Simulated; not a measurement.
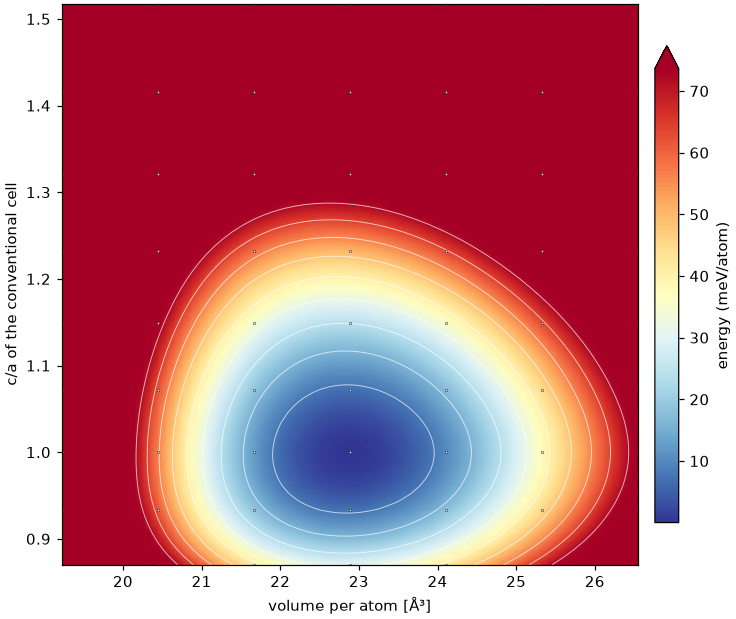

YbAg (Pm-3m, No. 221; 2 atoms in the cell). The energy is mapped over volume and the cell's shape. First axis: volume per atom. Second axis: c/a of the conventional cell. Nothing is relaxed (symmetry fixes all fractional coordinates). The grid has 7 × 9 points. Points are written as (first, second). All energies are given in meV/atom relative to the lowest grid point. All numbers below come from DFT PBEsol, scalar-relativistic, plane waves, PAW. Settings: cutoff 420 eV, k-mesh 14×14×14, gaussian smearing 0.15 eV, no spin polarisation.

In the figure: a smooth colour map with a few white contour lines, dots at the grid points, one colour for all values above the top of the scale. Between grid points the surface is interpolated.

Estimate the position of the minimum and the force constants in these coordinates.

The interpolated minimum is at volume per atom ≈ 22.88 Å³, c/a of the conventional cell ≈ 1.000. The curvatures there are about 0.03 eV/(Å³)² and 6.1 eV, with a cross term of about 0 eV/Å³ (per cell of 2 atoms). Round the minimum the two coordinates are nearly uncoupled.

Time and hardware: the run behind this (2 atoms in its input) took 10 min of wall time on 2 threads of Arm Neoverse V1. Command: `dft run input.yaml --threads 2 --pin off --max-ram 5120MiB --backend cpu --events-out ev --progress --plain --runs-dir out`. The host was shared, so the time is rough. The program was a development build.
